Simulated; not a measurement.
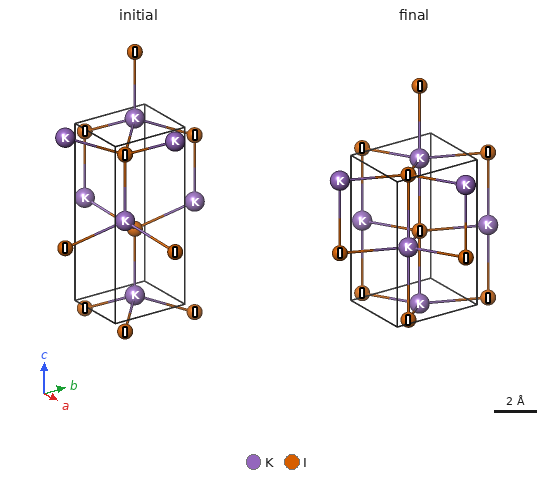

The structure of a crystal of KI (built on the wurtzite type) before (left) and after (right) a relaxation, at one scale.

The picture is a ball-and-stick view of the cell of the calculation, seen slightly off an axis.

Computed with DFT, PBE, plane waves, PAW.

The input:
```yaml
crystal:
  lattice:
    - [5.3144129459, 0.0, 0.0]
    - [-2.657206473, 4.6024166174, 0.0]
    - [0.0, 0.0, 8.6784363407]
  atoms:
    - { symbol: K, position: [0.3333333333, 0.6666666667, 0.0] }
    - { symbol: K, position: [0.6666666667, 0.3333333333, 0.5] }
    - { symbol: I, position: [0.3333333333, 0.6666666667, 0.375] }
    - { symbol: I, position: [0.6666666667, 0.3333333333, 0.875] }
kpoints:
  mp_grid: { grid: [6, 6, 4] }
hamiltonian:
  xc: pbe
scf:
  occupations: { method: fermi_dirac, width: 0.02 }
relax:
  f_tol: 0.005
  cell: {}
```

Command:
```bash
dft run input.yaml --threads 2 --pin off --max-ram 2211MiB --backend cpu --events-out ev --progress --plain --runs-dir out
```

> Describe what moved and what it gained.

The largest moves relative to the cell, 0.44 Å, are those of K1, K2, I3 and I4. I3 goes along +c. Largest moves by element: I 0.44 Å, K 0.44 Å. The volume changes by +7.7 %, with a = b 5.314 → 6.091 Å (+14.6 %), c 8.678 → 7.118 Å (−18.0 %). Near-neighbour distances that change, for instance: K1–I3 5.424 → 3.559 Å, K1–I3 (another image) 3.254 → 3.559 Å, K1–I4 3.254 → 3.517 Å. New near contacts form, among them: K1–I3 (5.42 → 3.56 Å), K2–I4 (5.42 → 3.56 Å). Among the angles between lasting bonds that change: K1–I3–K2 109.5° → 90.0°, I3–K1–I4 109.5° → 90.0°, K2–I3–K2 109.5° → 120.0°. The space group (tolerance 0.01 Å) goes from P6_3mc (No. 186) to P6_3/mmc (No. 194). Over 13 accepted moves (16 points after the start) the energy falls by 0.402 eV per cell of the calculation. The largest force component goes from 0.017 to under 0.0001 eV/Å. The pressure goes from 2.00 to 0.00 GPa. The line search rejected the trial step at point 10 of the run, counted from 0. The SCF was repeated twice at an unchanged geometry on a basis and grid sized afresh for the cell, which shifted the energy by 9.7 meV per cell of the calculation at most.

Cost: the PBE relaxation behind this (4 atoms in its input) took 86 s of wall time on 2 threads of Arm Neoverse V1, with a peak memory of 0.49 GiB. The host was shared, so the time is rough. The program was a development build.
